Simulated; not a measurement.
# Ga2AsP: geometry relaxation (part 2 of 2)

The same run, continued: Ga2AsP (R3m, 4 atoms in the cell); DFT, r2SCAN, plane waves, PAW, no spin polarisation; cutoff 500 eV, 8×8×8 k-mesh, Fermi–Dirac smearing of 0.02 eV. The structure was built on a prototype by a generator; it need not be a known phase. The geometry comes from this level: PBE.

Geometry of the input (Å; fractional positions):
```
1.9882  1.1479  6.4965
-1.9882  1.1479  6.4965
0.0000  -2.2958  6.4965
P  -0.0000  -0.0000  -0.0000
As 0.5001  0.5001  0.5001
Ga 0.6275  0.6275  0.6275
Ga 0.1224  0.1224  0.1224
```

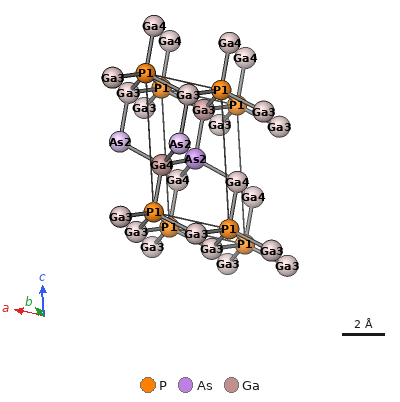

*The geometry at step 2 of the log (ball-and-stick view of the reduced cell, seen at an oblique angle; neighbours outside the cell are drawn fainter; atoms are numbered from 1 in the order of the input).*

What the program printed, continued:
```
relax step   4: F+E_penalty+E_count = -13206.20172622 eV  Δ(F+E_penalty+E_count) = -2.148e-5 eV  max|allowed force component| = 2.373e-3 eV/Å  Δτ_max = 0.0013 Å  P = +0.004 GPa  Ω = 85.865 Å³  energy of the carried Pulay correction = +7.787e-4 eV  (5 SCF iters, dr2 threshold 1.58e-8 eV, accepted)
Basis set: ecut = 500 eV, 2135 PW (Γ), FFT grids on a1−a3, a2−a3, a3, exchange–correlation on 120×120×200 points (64 copies of the dense FFT grid, shifted against one another)
Initial wavefunctions: pseudopotential atomic-orbital guess (no wavefunctions were taken with the density)
iter 1 solved again at ethr=4.73e-7 eV; its pass at ethr=3.10e-3 eV (dr2=2.18e-4 eV) is discarded
SCF iter   1: F=—  HF=-13206.201012 eV  |F-HF|=—  |Δ(HF+E_count)|=         —  Δρ=4.32e-5  dr2=5.66e-7  dr2_τ=3.26e-7  ethr=4.73e-7  ⟨swp⟩=3.2  Hψ=12477  notcnv=0
preconditioner: auto → Resta (q_TF=auto, 2.459 Å⁻¹)  ε∞=3.6  [insulator: Δε(μ)=1.464 eV  Ē_g=14.951 eV  σ=0.020 eV  W_gap=1.00  n_scr=22 (ndim 8)  ℏωp=24.0 eV  f_vac=0.038  D(μ)=0.00/eV (n_scr^D=0)  ε∞_Penn≈3.6]
SCF iter   2: F=—  HF=-13206.201013 eV  |F-HF|=—  |Δ(HF+E_count)|=   4.86e-7  Δρ=2.98e-5  dr2=3.57e-7  dr2_τ=1.14e-8  ethr=1.23e-9  ⟨swp⟩=2.1  Hψ=3005  notcnv=0
SCF iter   3: F=—  HF=-13206.201013 eV  |F-HF|=—  |Δ(HF+E_count)|=   7.56e-8  Δρ=4.37e-6  dr2=1.17e-8  dr2_τ=1.25e-9  ethr=7.76e-10  ⟨swp⟩=2.0  Hψ=2990  notcnv=0
SCF iter   4: F=—  HF=-13206.201013 eV  |F-HF|=—  |Δ(HF+E_count)|=   2.71e-8  Δρ=2.04e-6  dr2=2.39e-9  dr2_τ=2.16e-11  ethr=2.54e-11  ⟨swp⟩=2.0  Hψ=2990  notcnv=0
SCF iter   5: F=—  HF=-13206.201013 eV  |F-HF|=—  |Δ(HF+E_count)|=  4.80e-10  Δρ=9.25e-7  dr2=2.83e-10  dr2_τ=1.78e-11  ethr=5.19e-12  ⟨swp⟩=2.0  Hψ=2990  notcnv=0
SCF iter   6: F=—  HF=-13206.201013 eV  |F-HF|=—  |Δ(HF+E_count)|=  2.73e-11  Δρ=3.51e-7  dr2=4.94e-11  dr2_τ=9.56e-13  ethr=1.00e-12  ⟨swp⟩=2.0  Hψ=3301  notcnv=0
SCF iter   7: F=-13206.201013 eV  HF=-13206.201013 eV  |F-HF|=5.46e-12  |Δ(HF+E_count)|=  3.64e-12  Δρ=7.68e-8  dr2=5.45e-12  dr2_τ=1.07e-13  ethr=1.00e-12  ⟨swp⟩=5.0  Hψ=6738  notcnv=0
SCF 5 converged in 7 iterations: F = -13206.201013 eV  dr2 = 5.45e-12
relax step   5: F+E_penalty+E_count = -13206.20101280 eV  Δ(F+E_penalty+E_count) = +7.134e-4 eV  max|allowed force component| = 2.375e-3 eV/Å  Δτ_max = 0.0000 Å  P = -0.003 GPa  Ω = 85.865 Å³  stress off target by 4.89e-3 GPa  SCF on the basis re-selected at this cell (its energy is not comparable with the rows above)  (7 SCF iters)
```

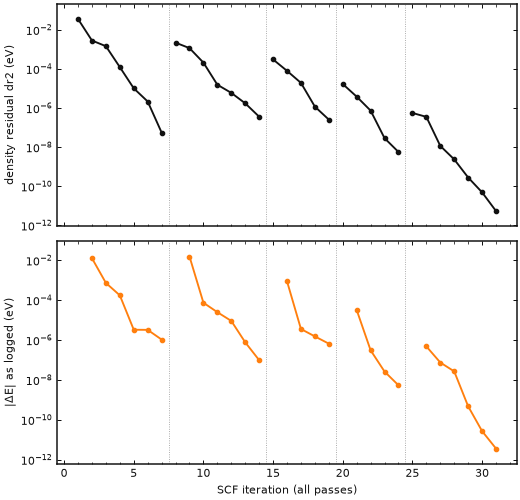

*Convergence of the self-consistent field: density residual dr2 and size of the energy change against the SCF iteration. The dotted lines part the SCF passes of the relaxation: geometry steps, rejected trials and re-solves on a re-selected basis.*

The 5 passes take 5 to 7 iterations each, 31 in all.

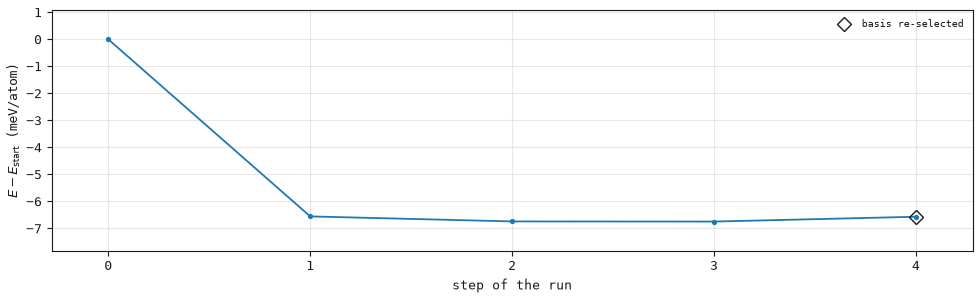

*Progress of the relaxation, step by step (the first geometry is step 0 here and step 1 in the log).*

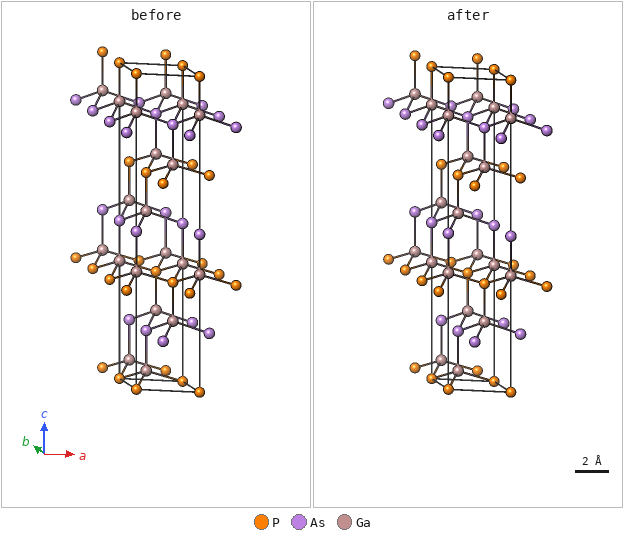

*Before (left) and after (right) the relaxation, at one scale (ball-and-stick view of the cell 3 times as large as that of the calculation, set on its symmetry axes, repeated 1 × 2 × 1, with bonded neighbours outside it, seen slightly off an axis).*

After 3 geometry steps the energy has fallen by 6.7 meV per atom. Largest force component: 0.046 eV/Å at the start, 0.0024 eV/Å at the end. The pressure goes from −2.61 to 0.00 GPa. No atom moves by more than 0.005 Å relative to the cell. The drawn cell changes as follows: a = b 3.976 → 3.930 Å (−1.2 %), c 19.490 → 19.260 Å (−1.2 %); the volume changes by −3.5 %. Among the contacts that change: As2–Ga3 2.483 → 2.451 Å, As2–Ga4 2.454 → 2.424 Å, P1–Ga3 2.419 → 2.391 Å, P1–Ga4 2.386 → 2.361 Å. The space group stays R3m (No. 160). A last SCF at the same geometry on a re-selected plane-wave basis shifts the energy by +0.2 meV per atom. (Atoms are counted from 1 in the order of the input.)

```
basis re-selected at this cell: Δ(F+E_penalty+E_count) = +7.134e-4 eV, ΔP = -0.006 GPa vs the last step (what re-selecting the basis moved, of the pressure what is left beyond the Pulay correction that the steps carried, after the strain that the cell walked since its last selection, with what the two solves' SCF thresholds leave and, on support functions, any second-order correction that the steps lacked; it is no measure of the basis error at this ecutwfc). The dense FFT grid was sized anew with the basis: this SCF ran on 30×30×50 points, the steps before it on 30×30×54, so part of this shift can come from that change (see relax.cell in the input reference). This SCF's stress stands 4.89e-3 GPa from its target on what of the cell is left free (relax.cell.stress_tol is 5.00e-2 GPa) and its largest allowed force component is 2.38e-3 eV/Å (relax.f_tol is 5.00e-3 eV/Å): within both
SCF converged after 7 iterations
Free energy (F): -13206.201013 eV
Harris-Foulkes:  -13206.201013 eV  (|F-HF|=5.46e-12)
Internal energy: -13206.201013 eV  (E = F + TS)
E sigma→0 (E₀):  -13206.201013 eV
Fermi energy:    8.240424 eV
--- Per-component energies (eV) ---
  E_band       = -401.952666
  E_kinetic    = 403.798174
  E_local      = -6394.248101  (includes V_loc(G=0)·N_el)
  E_nonlocal   = 217.489565
  E_hartree    = 3132.419463
  E_xc         = -257.491156
  E_vxc        = -268.598327  (∫ρ·V_xc dr)
  E_paw        = -6431.877332  (= ΣΔE_a)
  E_vpaw       = -638.753647  (= ΣTr[D̂ρ^β])
  E_aug_tail   = -0.000093  (compensation charges beyond the density's cutoff)
  E_vtau       = 13.520772  (kinetic-family band-sum trace: ∫τ·v_τ [+ j·A + Jᵃ·Aᵃ] dr)
  E_ewald      = -3873.437143
  E_core_change = -2.854390  (= ΣΔE_core)
  E_smearing   = -0.000000  (= −TS)
  E_closure    = -0.000000  (closes the sum)
  Σ components = -13206.201013   (vs F -13206.201013, Δ=0.00e0)
--- Forces (eV/Å), atoms counted from 1 ---
  atom   1  P      0.00000000    -0.00000000    -0.00191274
  atom   2  As     0.00000000     0.00000000     0.00237481
  atom   3  Ga     0.00000000     0.00000000     0.00017355
  atom   4  Ga     0.00000000    -0.00000000    -0.00063739
  max |Σ_I F_I| component: 1.78e-6 eV/Å
--- Stress (GPa, compression-positive) ---
       -0.002007       0.000000      -0.000000
        0.000000      -0.002007      -0.000000
       -0.000000      -0.000000      -0.004891
  P = ⅓ Tr σ = -0.0030 GPa (-0.030 kbar)
--- Relaxed structure (4 steps of the walk, 4 accepted, 1 SCFs on fresh bases) ---
  F+E_penalty+E_count = -13206.20101280 eV   max|allowed force component| = 2.375e-3 eV/Å   (the final SCF, on the basis selected at the relaxed cell)
  cell:  # Å, volume = 85.8649 Å³
    - [1.9649260703195681, 1.1344505956531865, 6.419961342706321]
    - [-1.9649260703195681, 1.1344505956531865, 6.419961342706321]
    - [-4.6556732745212514e-18, -2.2689011912569614, 6.419961342715052]
  atoms:
    - { symbol: P, position: [-5.0514589708650514e-5, -5.0514589708650514e-5, -5.0514589708650514e-5] }
    - { symbol: As, position: [0.5001237222338528, 0.5001237222338528, 0.5001237222338528] }
    - { symbol: Ga, position: [0.6273892173141195, 0.6273892173141195, 0.6273892173141196] }
    - { symbol: Ga, position: [0.12253757514173627, 0.12253757514173627, 0.12253757514173627] }
```

Trajectory as extended XYZ (Å, eV, eV/Å), 5 frames, from step=1 to step=5:
```
4
Lattice="1.9882 1.1479 6.4965 -1.9882 1.1479 6.4965 0.0000 -2.2958 6.4965" Properties=species:S:1:pos:R:3:forces:R:3 step=1 energy=-13206.17474 pressure_GPa=-2.61
P     0.0000    0.0000   -0.0009    0.0000   0.0000   0.0173
As    0.0000    0.0000    9.7472    0.0000   0.0000  -0.0216
Ga    0.0000    0.0000   12.2304    0.0000   0.0000  -0.0421
Ga    0.0000    0.0000    2.3852    0.0000   0.0000   0.0464
4
Lattice="1.9682 1.1363 6.4292 -1.9682 1.1363 6.4292 0.0000 -2.2727 6.4292" Properties=species:S:1:pos:R:3:forces:R:3 step=2 energy=-13206.20096 pressure_GPa=-0.37
P     0.0000    0.0000   -0.0003    0.0000   0.0000  -0.0028
As    0.0000    0.0000    9.6456    0.0000   0.0000   0.0012
Ga    0.0000    0.0000   12.0970    0.0000   0.0000   0.0491
Ga    0.0000    0.0000    2.3672    0.0000   0.0000  -0.0475
4
Lattice="1.9646 1.1343 6.4189 -1.9646 1.1343 6.4189 0.0000 -2.2686 6.4189" Properties=species:S:1:pos:R:3:forces:R:3 step=3 energy=-13206.20170 pressure_GPa=0.04
P     0.0000    0.0000   -0.0020    0.0000   0.0000   0.0093
As    0.0000    0.0000    9.6318    0.0000   0.0000  -0.0114
Ga    0.0000    0.0000   12.0827    0.0000   0.0000  -0.0138
Ga    0.0000    0.0000    2.3584    0.0000   0.0000   0.0159
4
Lattice="1.9649 1.1345 6.4200 -1.9649 1.1345 6.4200 0.0000 -2.2689 6.4200" Properties=species:S:1:pos:R:3:forces:R:3 step=4 energy=-13206.20173 pressure_GPa=0.00
P     0.0000    0.0000   -0.0010    0.0000   0.0000  -0.0019
As    0.0000    0.0000    9.6323    0.0000   0.0000   0.0024
Ga    0.0000    0.0000   12.0834    0.0000   0.0000   0.0002
Ga    0.0000    0.0000    2.3601    0.0000   0.0000  -0.0007
4
Lattice="1.9649 1.1345 6.4200 -1.9649 1.1345 6.4200 0.0000 -2.2689 6.4200" Properties=species:S:1:pos:R:3:forces:R:3 step=5 energy=-13206.20101 pressure_GPa=-0.00
P     0.0000    0.0000   -0.0010    0.0000   0.0000  -0.0019
As    0.0000    0.0000    9.6323    0.0000   0.0000   0.0024
Ga    0.0000    0.0000   12.0834    0.0000   0.0000   0.0002
Ga    0.0000    0.0000    2.3601    0.0000   0.0000  -0.0006
```

Summary:

| quantity | value |
| --- | --- |
| outcome | converged |
| space group (tolerance 0.01 Å) | R3m (160) |
| electrons treated | 46 |
| free energy | −13206.2010 eV |
| Fermi energy | 8.240 eV |
| pressure | 0.00 GPa |
| final volume | 85.86 Å³ |
| largest force (length of the vector) at the end | 0.002 eV/Å |
| final cell | a = 6.809 Å, b = 6.809 Å, c = 6.809 Å, α = 33.55°, β = 33.55°, γ = 33.55° |
| wall time | 85 s (CPU time 2.8 min) |
| peak memory | 0.62 GiB |

Hardware: 2 threads of Arm Neoverse V1. The host was shared, and the program was a development build.
